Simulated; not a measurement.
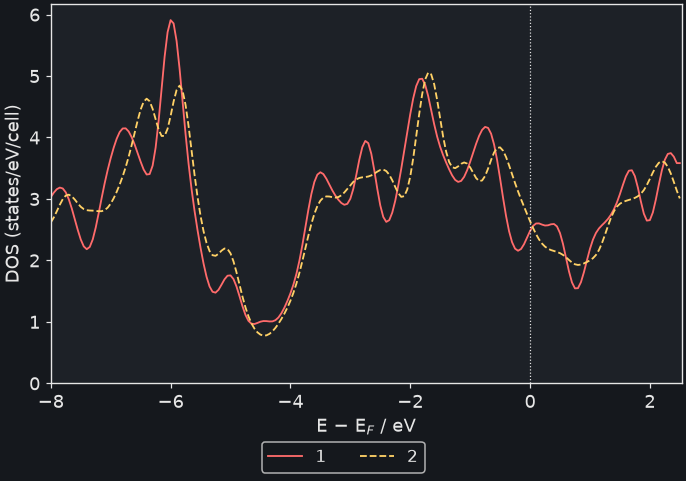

Densities of states of two runs on Ta$_{2}$N, space group I4_1/amd (No. 141), 6 atoms in the cell, each from its own Fermi level, built from the levels of each run's k mesh with Gaussians 0.4 eV wide, which blur the band edges.

Input of the base run:

```
crystal:
  lattice:
    - [0.0, 4.284353, 0.0]
    - [4.284353, 0.0, 0.0]
    - [2.142176, 2.142176, -4.080336]
  atoms:
    - { symbol: Ta, position: [0.258, 0.258, 0.484] }
    - { symbol: Ta, position: [0.008, 0.508, 0.984] }
    - { symbol: Ta, position: [0.492, 0.992, 0.016] }
    - { symbol: Ta, position: [0.742, 0.742, 0.516] }
    - { symbol: "N", position: [0.0, 0.0, 0.0] }
    - { symbol: "N", position: [0.75, 0.25, 0.5] }
  symmetry: { tolerance: 0.0003 }
kpoints:
  mp_grid: { grid: [5, 5, 5], shift: [0, 0, 0] }
magnetization:
  spin_polarized: false
scf:
  occupations: { method: fermi_dirac, width: 0.0141 }
hamiltonian:
  pseudopotentials: { kind: paw }
  xc: pbesol
basis:
  ecutwfc: 420
output:
  forces: true
  stress: true
  eigenvalues: true
```

Launched with:
```bash
dft run input.yaml --threads 1 --pin off --max-ram 2560MiB --backend cpu --events-out ev --progress --plain --runs-dir out
```

The second run changes kpoints.mp_grid.shift from [0, 0, 0] to [0.5, 0.5, 0.5], scf.lower_state_search from the default to off and kpoints.mp_grid.grid from [5, 5, 5] to [8, 8, 8].

### Which curve is the changed run?

Curve 2. Both runs have no gap on their mesh. The finer mesh has more levels, so its curve is smoother. The free energy rises by 3.1 meV an atom.

On the base run: The structure was built from a prototype or by substitution, so it need not be a known phase. The atoms aren't at rest in this cell (largest force 0.4 eV/Å), so the relaxed material can differ. Spin-orbit coupling is left out, which matters for Ta.

Run times: of two timed runs behind this (inputs of 6 atoms), the shorter took 3.2 s of wall time and the longer 20 s, on one thread of Arm Neoverse V1. The hosts were shared with other jobs. The program was a development build.
